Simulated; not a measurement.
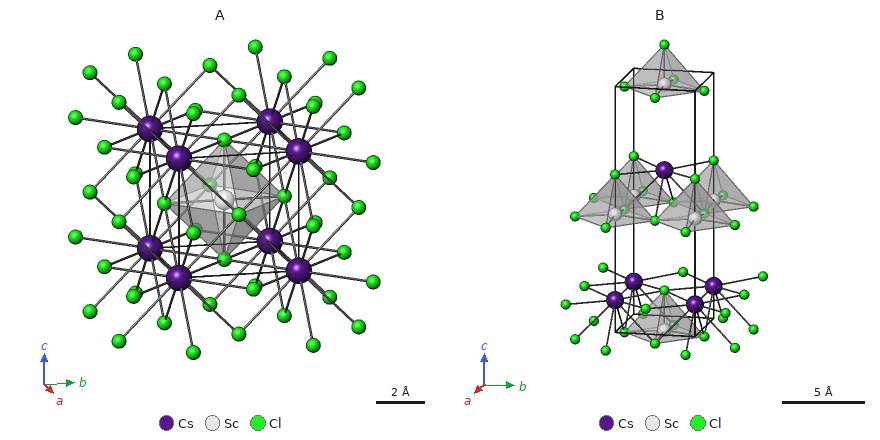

Two structures of CsScCl3, each relaxed to rest (conventional cells in solid outline, small ones repeated, not to one scale). Method: DFT PBE, scalar-relativistic, plane waves, PAW, without spin polarisation.

Characterise the two forms.

Answer. A: cubic perovskite, Pm-3m. B: 10 atoms a cell on a body-centred tetragonal lattice, I4mm.

Which of the two does the method prefer?

Answer. A is lower, by 148 meV/atom at this level of theory (energies at zero smearing). Volumes: A 27.9, B 39.7 Å³/atom.

One or both may be structure types tried for this composition rather than known phases.

Of two timed runs behind this (PBE cell relaxation; inputs of 5 atoms), the shorter took 27 s of wall time and the longer 6.9 min, on one thread of Arm Neoverse V2. The hosts were shared with other jobs. The program was a development build.
